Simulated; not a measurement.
# Cd in Cu(111), 2x2: scattering by a point defect, part 2 of 3

How strong a scatterer is Cd in Cu(111), 2x2, and does relaxation matter?

unnamed code; plane-wave DFT, PBE, PAW files; ballistic transport by layer matching (Landauer), zero bias; PAW set soft_1 (the session's first sound run).

So far, resistivity per at.% scaled from this dense plane, with the factor 3/4 for isotropic scattering (µΩ cm): step 3 (resistance at ideal sites) 0.225.

### 4. Relaxing the neighbours

The neighbours of the defect are let go while the lead's layers stay on their sites, since a lead must repeat to 0.01 Å.

This step: plane-wave DFT, PBE, PAW files; relaxation with the lead's layers held; PAW set soft_1.

input.yaml

```yaml
crystal:
  lattice:
    - [5.1123254594, 0.0, 0.0]
    - [-2.5561627297, 4.4274037203, 0.0]
    - [-1.2780813649, 0.73790062, 22.9580794202]
  atoms:
    - { symbol: Cu, position: [0.0075757576, 0.9924242424, 0.0454545455] }
    - { symbol: Cu, position: [0.0075757576, 0.4924242424, 0.0454545455] }
    - { symbol: Cu, position: [0.5075757576, 0.9924242424, 0.0454545455] }
    - { symbol: Cu, position: [0.5075757576, 0.4924242424, 0.0454545455] }
    - { symbol: Cu, position: [0.1893939394, 0.3106060606, 0.1363636364] }
    - { symbol: Cu, position: [0.1893939394, 0.8106060606, 0.1363636364] }
    - { symbol: Cu, position: [0.6893939394, 0.3106060606, 0.1363636364] }
    - { symbol: Cu, position: [0.6893939394, 0.8106060606, 0.1363636364] }
    - { symbol: Cu, position: [0.3712121212, 0.1287878788, 0.2272727273] }
    - { symbol: Cu, position: [0.3712121212, 0.6287878788, 0.2272727273] }
    - { symbol: Cu, position: [0.8712121212, 0.1287878788, 0.2272727273] }
    - { symbol: Cu, position: [0.8712121212, 0.6287878788, 0.2272727273] }
    - { symbol: Cu, position: [0.053030303, 0.946969697, 0.3181818182] }
    - { symbol: Cu, position: [0.053030303, 0.446969697, 0.3181818182] }
    - { symbol: Cu, position: [0.553030303, 0.946969697, 0.3181818182] }
    - { symbol: Cu, position: [0.553030303, 0.446969697, 0.3181818182] }
    - { symbol: Cu, position: [0.2348484848, 0.2651515152, 0.4090909091] }
    - { symbol: Cu, position: [0.2348484848, 0.7651515152, 0.4090909091] }
    - { symbol: Cu, position: [0.7348484848, 0.2651515152, 0.4090909091] }
    - { symbol: Cu, position: [0.7348484848, 0.7651515152, 0.4090909091] }
    - { symbol: Cd, position: [0.4166666667, 0.0833333333, 0.5] }
    - { symbol: Cu, position: [0.4166666667, 0.5833333333, 0.5] }
    - { symbol: Cu, position: [0.9166666667, 0.0833333333, 0.5] }
    - { symbol: Cu, position: [0.9166666667, 0.5833333333, 0.5] }
    - { symbol: Cu, position: [0.0984848485, 0.9015151515, 0.5909090909] }
    - { symbol: Cu, position: [0.0984848485, 0.4015151515, 0.5909090909] }
    - { symbol: Cu, position: [0.5984848485, 0.9015151515, 0.5909090909] }
    - { symbol: Cu, position: [0.5984848485, 0.4015151515, 0.5909090909] }
    - { symbol: Cu, position: [0.2803030303, 0.2196969697, 0.6818181818] }
    - { symbol: Cu, position: [0.2803030303, 0.7196969697, 0.6818181818] }
    - { symbol: Cu, position: [0.7803030303, 0.2196969697, 0.6818181818] }
    - { symbol: Cu, position: [0.7803030303, 0.7196969697, 0.6818181818] }
    - { symbol: Cu, position: [0.4621212121, 0.0378787879, 0.7727272727] }
    - { symbol: Cu, position: [0.4621212121, 0.5378787879, 0.7727272727] }
    - { symbol: Cu, position: [0.9621212121, 0.0378787879, 0.7727272727] }
    - { symbol: Cu, position: [0.9621212121, 0.5378787879, 0.7727272727] }
    - { symbol: Cu, position: [0.1439393939, 0.8560606061, 0.8636363636] }
    - { symbol: Cu, position: [0.1439393939, 0.3560606061, 0.8636363636] }
    - { symbol: Cu, position: [0.6439393939, 0.8560606061, 0.8636363636] }
    - { symbol: Cu, position: [0.6439393939, 0.3560606061, 0.8636363636] }
    - { symbol: Cu, position: [0.3257575758, 0.1742424242, 0.9545454545] }
    - { symbol: Cu, position: [0.3257575758, 0.6742424242, 0.9545454545] }
    - { symbol: Cu, position: [0.8257575758, 0.1742424242, 0.9545454545] }
    - { symbol: Cu, position: [0.8257575758, 0.6742424242, 0.9545454545] }
kpoints:
  mp_grid: { grid: [5, 5, 1] }
hamiltonian:
  xc: pbe
  pseudopotentials: { kind: paw, paw: { folder: soft_1 } }
scf:
  occupations: { method: fermi_dirac, width: 0.1 }
relax:
  f_tol: 0.03
  max_steps: 40
  constraints:
    - { sites: [0, 1, 2, 3, 4, 5, 6, 7, 8, 9, 10, 11, 32, 33, 34, 35, 36, 37, 38, 39, 40, 41, 42, 43] }
```

On the command line:

```
$ dft run input.yaml --threads 4 --pin off --max-ram 15360MiB --backend cpu --events-out ev --progress --plain --runs-dir out
```

Numbers of over 12 decimals in the logs are rounded to 6 here.

Output:

```text
[...]
Crystal: 44 atoms, lattice volume = 519.641 Å³
Basis set: ecut = 420 eV, 10219 PW (Γ), exchange–correlation on 72×72×320 points (8 copies of the dense FFT grid, shifted against one another)
Bands: 503, of which v1, the nominal top of the filled ones, is band 419 counted from 1 (418 counted from 0)
Symmetry: 4 space group operations
[...]
k-points: 9 of 25
[...]
SCF iter   1: F=—  HF=-293187.536916 eV  |F-HF|=—  |Δ(HF+E_count)|=         —  Δρ=3.09e-1  dr2=1.27e3  ethr=3.10e-3  ⟨swp⟩=4.7  Hψ=13460  notcnv=0  defer=22
[...]
SCF iter  14: F=-293136.553018 eV  HF=-293136.553036 eV  |F-HF|=1.83e-5  |Δ(HF+E_count)|=   3.75e-5  Δρ=3.55e-5  dr2=2.15e-5  ethr=2.69e-9  ⟨swp⟩=2.0  Hψ=13643  notcnv=0
SCF 1 converged in 14 iterations: F = -293136.553018 eV  dr2 = 2.15e-5
[...]
relax step   1: F+E_penalty+E_count = -293136.55301751 eV  Δ(F+E_penalty+E_count) = +0.000e0 eV  max|allowed force component| = 5.922e-1 eV/Å  Δτ_max = 0.0000 Å  (14 SCF iters, dr2 threshold 2.25e-5 eV, accepted)
[...]
iter 1 solved again at ethr=4.12e-6 eV; its pass at ethr=3.10e-3 eV (dr2=3.45e-2 eV) is discarded
[...]
SCF iter   7: F=-293136.680731 eV  HF=-293136.680738 eV  |F-HF|=7.51e-6  |Δ(HF+E_count)|=   1.84e-6  Δρ=1.98e-5  dr2=7.65e-6  ethr=2.62e-9  ⟨swp⟩=3.0  Hψ=11942  notcnv=0
SCF 2 converged in 7 iterations: F = -293136.680731 eV  dr2 = 7.65e-6
relax step   2: F+E_penalty+E_count = -293136.68073078 eV  Δ(F+E_penalty+E_count) = -1.277e-1 eV  max|allowed force component| = 3.046e-1 eV/Å  Δτ_max = 0.0405 Å  (7 SCF iters, dr2 threshold 2.19e-5 eV, accepted)
SCF iter   1: F=—  HF=-293136.745796 eV  |F-HF|=—  |Δ(HF+E_count)|=         —  Δρ=3.96e-3  dr2=4.00e-2  ethr=4.67e-5  ⟨swp⟩=5.0  Hψ=10883  notcnv=0  defer=563
[...]
SCF iter   9: F=-293136.729798 eV  HF=-293136.729801 eV  |F-HF|=2.63e-6  |Δ(HF+E_count)|=   1.68e-7  Δρ=6.53e-6  dr2=2.69e-6  ethr=6.93e-10  ⟨swp⟩=2.0  Hψ=11748  notcnv=0
SCF 3 converged in 9 iterations: F = -293136.729798 eV  dr2 = 2.69e-6
relax step   3: F+E_penalty+E_count = -293136.72979794 eV  Δ(F+E_penalty+E_count) = -4.907e-2 eV  max|allowed force component| = 3.675e-2 eV/Å  Δτ_max = 0.0438 Å  (9 SCF iters, dr2 threshold 5.80e-6 eV, accepted)
SCF iter   1: F=—  HF=-293136.730697 eV  |F-HF|=—  |Δ(HF+E_count)|=         —  Δρ=4.56e-4  dr2=4.82e-4  ethr=6.36e-7  ⟨swp⟩=4.4  Hψ=9428  notcnv=0  defer=530
[...]
SCF iter   7: F=-293136.730264 eV  HF=-293136.730265 eV  |F-HF|=5.30e-8  |Δ(HF+E_count)|=   2.83e-8  Δρ=1.86e-6  dr2=5.14e-8  ethr=1.19e-11  ⟨swp⟩=2.0  Hψ=12367  notcnv=0
SCF 4 converged in 7 iterations: F = -293136.730264 eV  dr2 = 5.14e-8
relax step   4: F+E_penalty+E_count = -293136.73026446 eV  Δ(F+E_penalty+E_count) = -4.665e-4 eV  max|allowed force component| = 3.405e-3 eV/Å  Δτ_max = 0.0072 Å  (7 SCF iters, accepted)
SCF converged after 7 iterations
Free energy (F): -293136.730264 eV
[...]
Internal energy: -293136.227530 eV  (E = F + TS)
E sigma→0 (E₀):  -293136.478897 eV
Entropy (-TS):   -0.502734 eV (-11.426 meV/atom)
Fermi energy:    16.614593 eV
[...]
--- Forces (eV/Å), atoms counted from 1 ---
  atom   1  Cu     0.00068128     0.00023413    -0.00100648
  atom   2  Cu     0.00046505    -0.00026850    -0.00249381
  atom   3  Cu    -0.00058779     0.00033936    -0.00006289
  atom   4  Cu     0.00013788    -0.00070707    -0.00100648
  atom   5  Cu     0.00065824    -0.00038004    -0.00247756
  atom   6  Cu    -0.00067766     0.00044126    -0.00405040
  atom   7  Cu    -0.00072097     0.00036625    -0.00405040
  atom   8  Cu     0.00050439    -0.00029121    -0.00609086
  atom   9  Cu     0.00059000    -0.00034064    -0.10289469
  atom  10  Cu     0.02535530     0.01410862    -0.15400717
  atom  11  Cu     0.00045923    -0.02901265    -0.15400717
  atom  12  Cu    -0.02597648     0.01499753    -0.15389881
  atom  13  Cu     0.00042552     0.00017750     0.00084400
  atom  14  Cu     0.00007518    -0.00004341    -0.00141057
  atom  15  Cu    -0.00027540     0.00015900     0.00074575
  atom  16  Cu     0.00005904    -0.00045726     0.00084400
  atom  17  Cu     0.00039321    -0.00022702     0.00081972
  atom  18  Cu    -0.00000625    -0.00018695     0.00004896
  atom  19  Cu     0.00015878     0.00009888     0.00004896
  atom  20  Cu     0.00012133    -0.00007005    -0.00340468
  atom  21  Cd     0.00000000     0.00000000     0.00000000
  atom  22  Cu     0.00000000     0.00000000     0.00000000
  atom  23  Cu     0.00000000     0.00000000     0.00000000
  atom  24  Cu     0.00000000     0.00000000     0.00000000
  atom  25  Cu    -0.00015878    -0.00009888    -0.00004896
  atom  26  Cu    -0.00012133     0.00007005     0.00340468
  atom  27  Cu    -0.00039321     0.00022702    -0.00081972
  atom  28  Cu     0.00000625     0.00018695    -0.00004896
  atom  29  Cu     0.00027540    -0.00015900    -0.00074575
  atom  30  Cu    -0.00005904     0.00045726    -0.00084400
  atom  31  Cu    -0.00042552    -0.00017750    -0.00084400
  atom  32  Cu    -0.00007518     0.00004341     0.00141057
  atom  33  Cu    -0.00059000     0.00034064     0.10289469
  atom  34  Cu    -0.02535530    -0.01410862     0.15400717
  atom  35  Cu    -0.00045923     0.02901265     0.15400717
  atom  36  Cu     0.02597648    -0.01499753     0.15389881
  atom  37  Cu     0.00072097    -0.00036625     0.00405040
  atom  38  Cu    -0.00050439     0.00029121     0.00609086
  atom  39  Cu    -0.00065824     0.00038004     0.00247756
  atom  40  Cu     0.00067766    -0.00044126     0.00405040
  atom  41  Cu     0.00058779    -0.00033936     0.00006289
  atom  42  Cu    -0.00013788     0.00070707     0.00100648
  atom  43  Cu    -0.00068128    -0.00023413     0.00100648
  atom  44  Cu    -0.00046505     0.00026850     0.00249381
  max |Σ_I F_I| component: 1.43e-17 eV/Å
--- Relaxed structure (4 steps of the walk, 4 accepted, 0 SCFs on fresh bases) ---
  F+E_penalty+E_count = -293136.73026446 eV   max|allowed force component| = 3.405e-3 eV/Å
  atoms:
    - { symbol: Cu, position: [0.00757576, 0.992424, 0.0454545455] }
    - { symbol: Cu, position: [0.00757576, 0.492424, 0.045455] }
    - { symbol: Cu, position: [0.507576, 0.992424, 0.0454545455] }
    - { symbol: Cu, position: [0.507576, 0.492424, 0.0454545455] }
    - { symbol: Cu, position: [0.189394, 0.310606, 0.136364] }
    - { symbol: Cu, position: [0.189394, 0.810606, 0.1363636364] }
    - { symbol: Cu, position: [0.689394, 0.310606, 0.1363636364] }
    - { symbol: Cu, position: [0.689394, 0.810606, 0.136364] }
    - { symbol: Cu, position: [0.371212, 0.128788, 0.2272727273] }
    - { symbol: Cu, position: [0.371212, 0.628788, 0.2272727273] }
    - { symbol: Cu, position: [0.871212, 0.128788, 0.2272727273] }
    - { symbol: Cu, position: [0.871212, 0.628788, 0.2272727273] }
    - { symbol: Cu, position: [0.051929, 0.946583, 0.317053] }
    - { symbol: Cu, position: [0.052733, 0.447267, 0.315888] }
    - { symbol: Cu, position: [0.553459, 0.946541, 0.317054] }
    - { symbol: Cu, position: [0.553417, 0.448071, 0.317053] }
    - { symbol: Cu, position: [0.231284, 0.268716, 0.405494] }
    - { symbol: Cu, position: [0.231337, 0.759653, 0.405491] }
    - { symbol: Cu, position: [0.740347, 0.268663, 0.405491] }
    - { symbol: Cu, position: [0.734859, 0.765141, 0.408712] }
    - { symbol: Cd, position: [0.416667, 0.083333, 0.5] }
    - { symbol: Cu, position: [0.416667, 0.583333, 0.5] }
    - { symbol: Cu, position: [0.916667, 0.083333, 0.5] }
    - { symbol: Cu, position: [0.916667, 0.583333, 0.5] }
    - { symbol: Cu, position: [0.092987, 0.898004, 0.594509] }
    - { symbol: Cu, position: [0.098474, 0.401526, 0.591288] }
    - { symbol: Cu, position: [0.602049, 0.897951, 0.594506] }
    - { symbol: Cu, position: [0.601996, 0.407013, 0.594509] }
    - { symbol: Cu, position: [0.279874, 0.220126, 0.682946] }
    - { symbol: Cu, position: [0.279916, 0.718596, 0.682947] }
    - { symbol: Cu, position: [0.781404, 0.220084, 0.682947] }
    - { symbol: Cu, position: [0.780600, 0.719400, 0.684112] }
    - { symbol: Cu, position: [0.462121, 0.037879, 0.7727272727] }
    - { symbol: Cu, position: [0.462121, 0.537879, 0.772727] }
    - { symbol: Cu, position: [0.962121, 0.037879, 0.772727] }
    - { symbol: Cu, position: [0.962121, 0.537879, 0.772727] }
    - { symbol: Cu, position: [0.143939, 0.856061, 0.8636363636] }
    - { symbol: Cu, position: [0.143939, 0.356061, 0.8636363636] }
    - { symbol: Cu, position: [0.643939, 0.856061, 0.8636363636] }
    - { symbol: Cu, position: [0.643939, 0.356061, 0.8636363636] }
    - { symbol: Cu, position: [0.325758, 0.174242, 0.9545454545] }
    - { symbol: Cu, position: [0.325758, 0.674242, 0.954545] }
    - { symbol: Cu, position: [0.825758, 0.174242, 0.954545] }
    - { symbol: Cu, position: [0.825758, 0.674242, 0.954545] }
```

Elapsed: 4.5 min, on 4 threads of Intel Xeon Platinum 8259CL at 2.50GHz (Skylake/Cascade Lake), shared host; peak memory 5.5 GiB.

The steps of the relaxation:

```
step  energy less that of the first step (eV)  largest force component (eV/Å)
   1                                   0.0000                          0.5922
   2                                  -0.1277                          0.3046
   3                                  -0.1768                          0.0367
   4                                  -0.1772                          0.0034
```

Forces are held to the 4 operations that the run works with; a distortion that breaks them can't arise in this run.

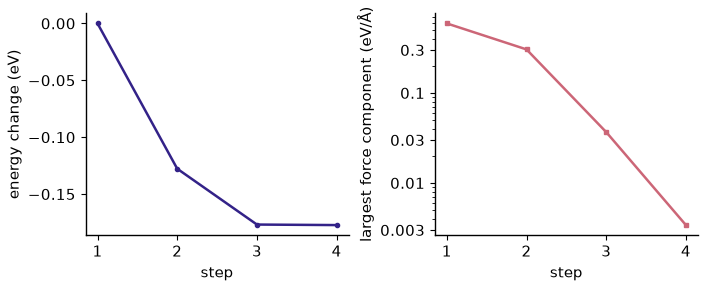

Energy and largest force along the relaxation.

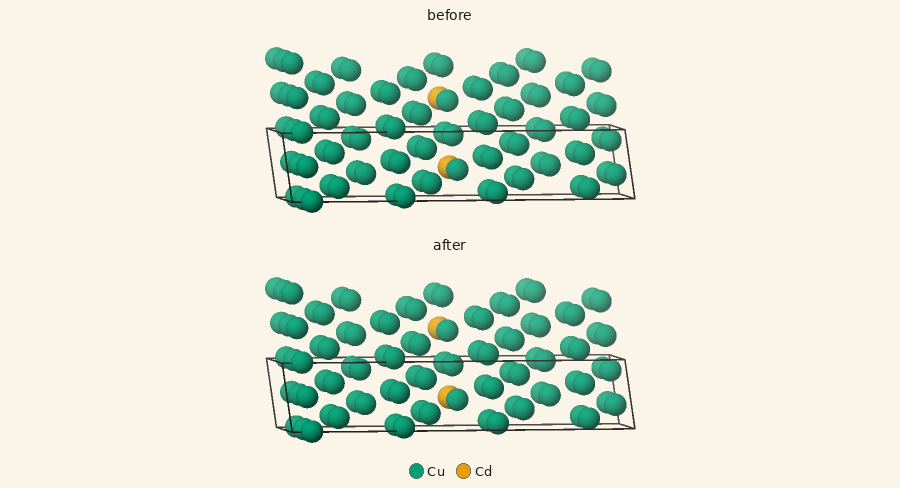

Before and after, at one scale.

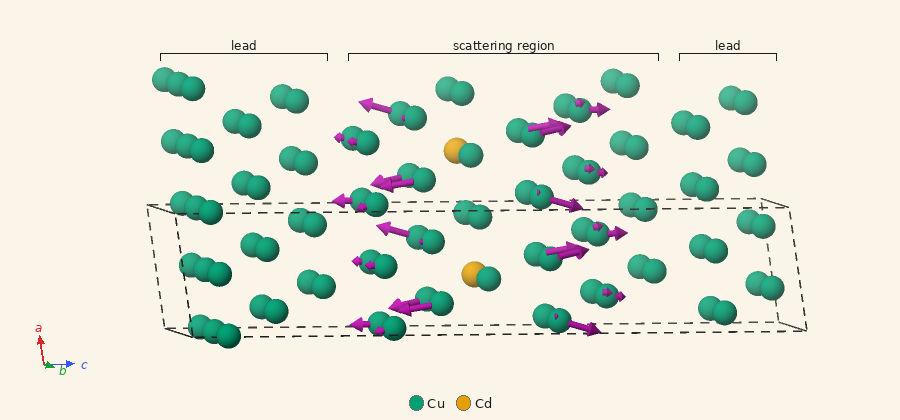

Displacements in the relaxation, exaggerated; the longest in the cell stands for 0.09 Å. 2×1×1 cells are drawn. Some periodic images of atoms are drawn too.

The atoms that moved most (Å):

```
atom      dx      dy      dz  length
Cu25  -0.024  -0.013   0.083   0.087
Cu28  -0.001   0.027   0.083   0.087
Cu18   0.001  -0.027  -0.083   0.087
Cu19   0.024   0.013  -0.083   0.087
Cu27   0.023  -0.013   0.083   0.087
Cu17  -0.023   0.013  -0.083   0.087
Cu32  -0.001   0.000   0.053   0.053
Cu14   0.001   0.000  -0.053   0.053
```

This step gave:

| Property | Result |
| --- | --- |
| free energy | -293136.7303 eV |
| energy at zero smearing | -293136.4789 eV |
| Fermi energy | 16.61 eV |

The largest force component on a free atom ends at 0.0034 eV/Å, under the tolerance of 0.03, after 4 steps.

(Part 2 of 3 ends here.)

[Logs are printed without paths, hosts, clocks, repeated set-up lines and the standing remarks that a program may print on its own settings, such as how far it seeks lower states.]

[Hosts, paths, dates, database ids (printed as entryN), source tags and the programs' standing remarks are cut or masked in the printed files.]
